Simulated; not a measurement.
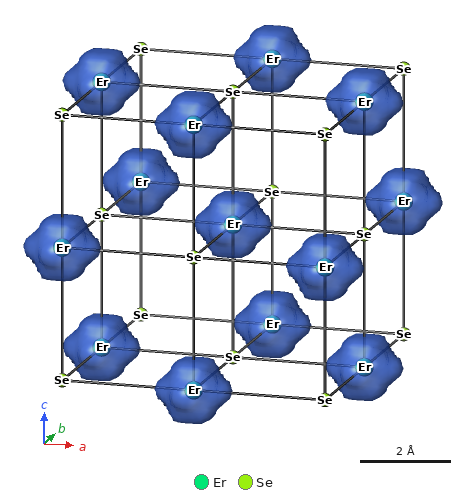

ErSe. Isosurfaces of the spin density at +0.2 (blue) and −0.2 e/Å³ (red), seen slightly off an axis. Sticks mark near contacts.

Space group Fm-3m; started from the rocksalt prototype, which need not be the ambient phase; changed on purpose from its base cell (volume × 1.040); the SCF solution may not be the lowest one; Hubbard U of 6 eV on Er f only; the program warned that the occupations lower the symmetry; spin-polarised.

Method: DFT PBE+U, scalar-relativistic, plane waves, PAW.

The density is the valence pseudo-density of a PAW calculation; it isn't the true density close to the nuclei.

**Where is the spin, and how is it ordered?**

The largest spin moments sit on Er: +2.0 μB (×4) in one cell of 8 atoms: parallel main moments, as the calculation's own cell holds one site of this kind. The cell of the calculation (2 atoms) carries 2.0 μB of net spin moment. Only one sign reaches the isovalue.

Run time: the PBE+U single point behind this (2 atoms in its input) took 12 s of wall time on 2 threads of Arm Neoverse V2, with a peak memory of 0.49 GiB. The host was shared, so the time is rough. The program was a development build.
